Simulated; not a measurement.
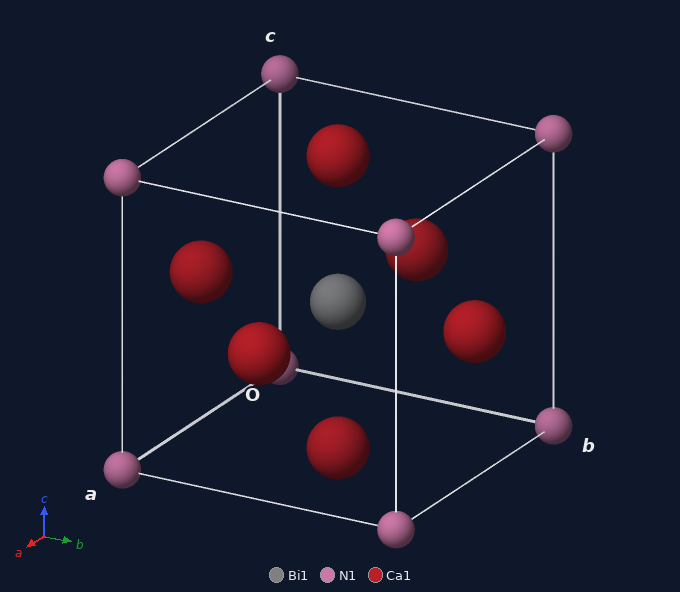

Crystal: Ca₃BiN, the geometry relaxed (final pressure about 20 GPa) with DFT, PAW plane waves, pbesol; the starting structure was generated, so it need not be a known form of this composition. One unit cell; atoms that symmetry makes equivalent share a colour (atoms on faces, edges and corners are repeated). The drawing is computed from the coordinates (standard cell, symmetry found to 0.002 Å).

a = 5.099 Å, b = 5.099 Å, c = 5.099 Å, α = 90.00°, β = 90.00°, γ = 90.00°; space group Pm-3m (No. 221).

One atom of each site: Bi1 (1/2, 1/2, 1/2); N1 (0, 0, 0); Ca1 (0, 1/2, 1/2).

Give the multiplicity, Wyckoff letter and site symmetry of each site.

Answer.
| site | Wyckoff | symmetry |
| --- | --- | --- |
| Bi1 | 1b | m-3m |
| N1 | 1a | m-3m |
| Ca1 | 3c | 4/mm.m |

How many free positional parameters does the structure have?

Answer. 0: Bi1 0, N1 0, Ca1 0.

Time and hardware: the run behind this (5 atoms in its input) took 33 s of wall time on 2 threads (processor not recorded). Launch command: `dft run input.yaml --threads 2 --pin off --max-ram 2560MiB --backend cpu --events-out ev --progress --plain --runs-dir out`. The program was a development build.
